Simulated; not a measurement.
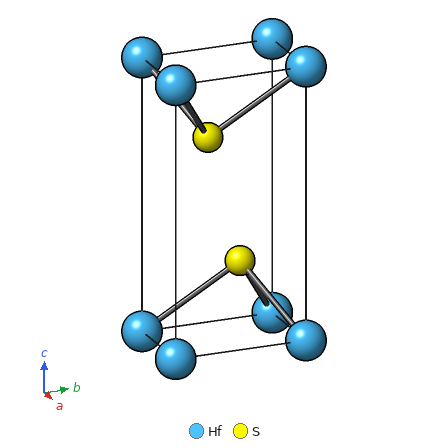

System: HfS₂, space group P-3m1 (No. 164) (cell built by us, not taken from a database). The picture shows the cell.

Input of the run:
```
crystal:
  lattice:
    - [3.6302959585, 0.0, 0.0]
    - [-1.8151479792, 3.1439285233, 0.0]
    - [0.0, 0.0, 5.8195745691]
  atoms:
    - { symbol: Hf, position: [0.0, 0.0, 0.0] }
    - { symbol: S, position: [0.3333333333, 0.6666666667, 0.2467523507] }
    - { symbol: S, position: [0.6666666667, 0.3333333333, 0.7532476493] }
kpoints:
  mp_grid: { grid: [6, 6, 4] }
hamiltonian:
  xc: r2scan
scf:
  occupations: { method: fixed }
dielectric: {}
```

Launched with:
```bash
dft run input.yaml --threads 2 --pin off --max-ram 20275MiB --backend cpu --events-out ev --progress --plain --runs-dir out
```

Method: Born effective charges by linear response at the zone centre, in units of the proton charge, Cartesian axes of the given cell; DFT, r2SCAN, plane waves, PAW. Level: r2SCAN, no spin polarisation.

- periodic directions: 3
- potentials: PAW
- wave cutoff: 500 eV
- k mesh: 6×6×4

Predict the mean Born effective charge of each atom. The cases: Hf; S 1; S 2.

The largest in size is that of Hf, 4.98 e, and the charges add up to 0.00 e. Hf is the most anisotropic: its diagonal components run from 1.97 to 6.49 e.

```json
{"atom": "Hf", "mean Born effective charge (e)": "4.98", "Born charge xx (e)": "6.488", "Born charge zz (e)": "1.974"}
{"atom": "S 1", "mean Born effective charge (e)": "-2.49", "Born charge xx (e)": "-3.244", "Born charge zz (e)": "-0.987"}
{"atom": "S 2", "mean Born effective charge (e)": "-2.49", "Born charge xx (e)": "-3.244", "Born charge zz (e)": "-0.987"}
```

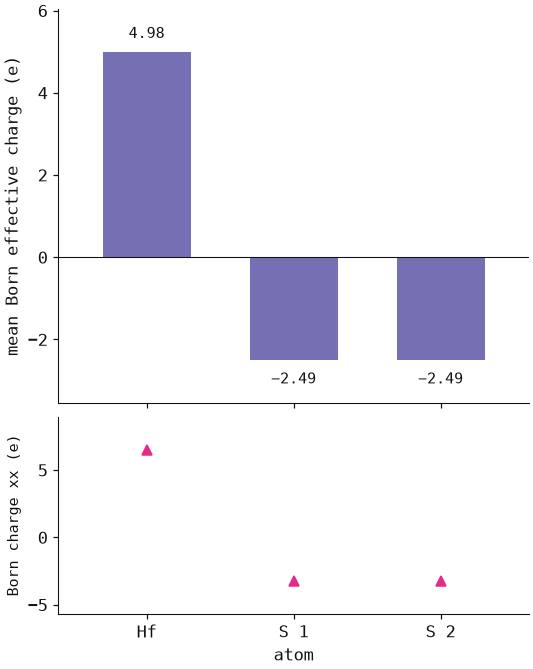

Time and hardware: the run behind this (3 atoms in its input) needed 2.1 min of wall time on 2 threads of AMD EPYC 7R13 (Zen 3), with a peak memory of 1.7 GiB. The host was shared, so the time is rough. The program was a development build.
